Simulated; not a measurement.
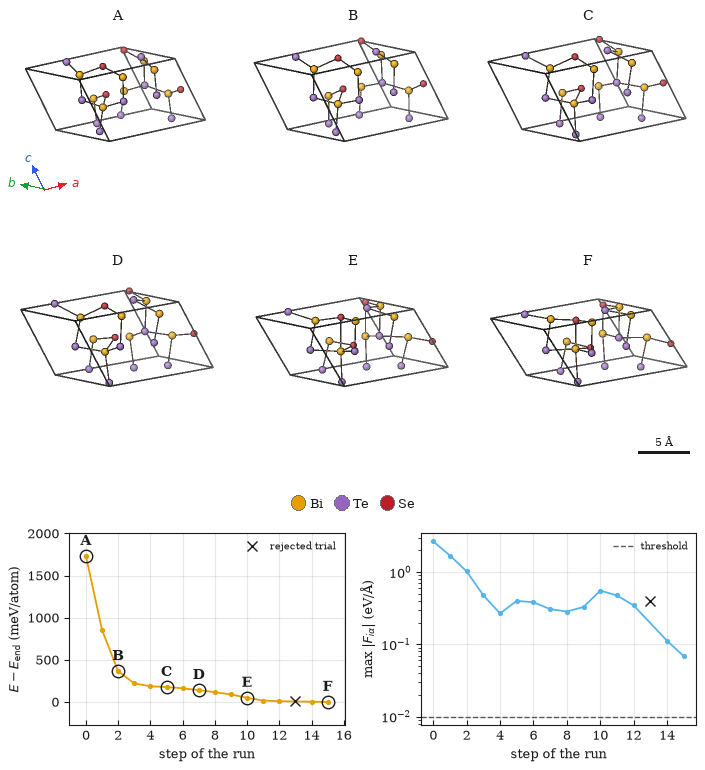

Frames of a relaxation of a crystal of Bi2Te2Se (built on the Ge2N2O-9 type type), marked on the history of the run. The picture is a ball-and-stick view of the conventional cell (2 times the calculation's cell), seen from a free direction. Lengths and directions refer to the drawn axes.

Level of theory: DFT, PBEsol, plane waves, PAW. Set-up: plane-wave cutoff 420 eV; k-point mesh 4 × 4 × 4; occupations fermi dirac; smearing width 0.03 eV; no spin polarisation; cell and atoms relaxed; force threshold 0.01 eV/Å; at most 120 steps.

What happens along the run?

Answer. The run was cut off at its time limit before it had confirmed the relaxation, so the last structure need not be the relaxed one. The largest moves relative to the cell, 1.30 Å, are those of Se atoms. Largest moves by element: Se 1.30 Å, Te 1.18 Å, Bi 0.58 Å. The volume changes by +2.9 %, with a 13.542 → 15.209 Å (+12.3 %), b 7.352 → 7.278 Å (−1.0 %), c 8.116 → 8.249 Å (+1.6 %), β 122.0° → 129.5°. Some distances before and after: Se–Te 5.107 → 3.564 Å, Te–Te 5.105 → 3.591 Å, Bi–Se 4.238 → 2.842 Å, Bi–Te 4.487 → 3.275 Å. New bonds form: Bi–Se (4.24 → 2.84 Å), Bi–Te (4.49 → 3.28 Å). Among the angles between lasting bonds that change: Te–Bi–Te 118.8° → 83.7°, Te–Bi–Te 119.0° → 84.6°, Bi–Se–Bi 125.0° → 91.5°. The space group stays Cc (No. 9). The energy falls by 1733 meV per atom in 14 accepted moves (15 points after the start). The largest force component goes from 2.7 to 0.069 eV/Å. Pressure: 34.18 GPa at the start and −0.05 GPa at the end. The line search rejected the trial step at point 13 of the run, counted from 0. The run took 5.8 min on 4 threads of Arm Neoverse V1, on a shared host, peak memory 1.3 GiB. From step 0 to 2: Te atoms move most (0.31 Å), volume +24.6 %, energy −1366 meV per atom. From step 2 to 5: Te atoms move most (0.55 Å), volume +5.0 %, energy −190 meV per atom. From step 5 to 7: Te atoms move most (0.37 Å), volume −12.1 %, energy −35.6 meV per atom. From step 7 to 10: Se atoms move most (0.57 Å), volume −10.5 %, energy −91.9 meV per atom. From step 10 to 15: Bi atoms move most (0.34 Å), volume −0.1 %, energy −49.0 meV per atom.
